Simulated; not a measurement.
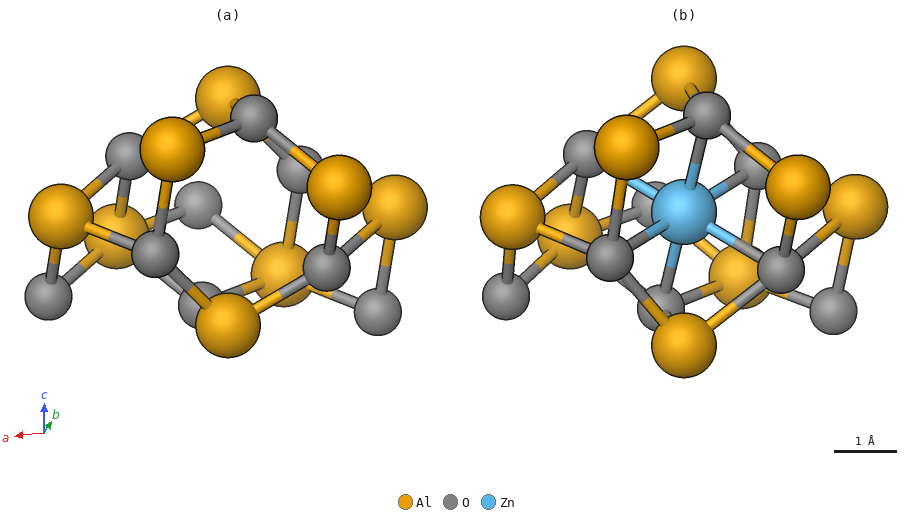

Left: perfect Al2O3. Right: the same region with one point defect, after relaxing the atoms in a supercell of 120 sites. A ball-and-stick model of the atoms within 3.3 Å of one point, seen from a free direction.

Theory: DFT, PBEsol, PAW, plane waves. Settings: plane-wave cutoff 420 eV; k-point mesh 1 × 1 × 1; mesh shifted by (0.25, 0.25, 0.25); no spin polarisation. Fermi-Dirac smearing of 0.01 eV. A uniform background neutralises the charged cell. The axes drawn are those of the host's conventional cell.

Which defect is it?

An extra zinc atom is put between the host's atoms (an interstitial).

The charge state of the cell is +2.

What does the relaxation do around it?

The Zn atom starts at a place that has, in the undisturbed host, about 6 O at 1.92 to 2.04 Å, 2 Al at 1.93 Å around it and ends with 6 O at 2.00 Å, 2 Al at 2.27 Å. Of the host's atoms, an aluminium atom moves furthest from its site, by 0.34 Å. The Zn atom itself moves about 0.09 Å from where it was put, the exact value depending on how a shift of the host is counted.

Limits of the set-up: the cell is charged, on a uniform background, and energies carry no finite-size correction.

Cost: the PBEsol relaxation behind this (121 atoms in its input) took 7 s on one NVIDIA GB200 GPU, with 8 threads of Arm Neoverse V2. The command was `dft run in.yaml --threads 8 --pin off --max-ram 118750MiB --runs-dir r --events-out ev --progress --plain --backend cuda --devices 0, --max-vram 170GiB`. The machine was shared with other jobs. The program was a development build.
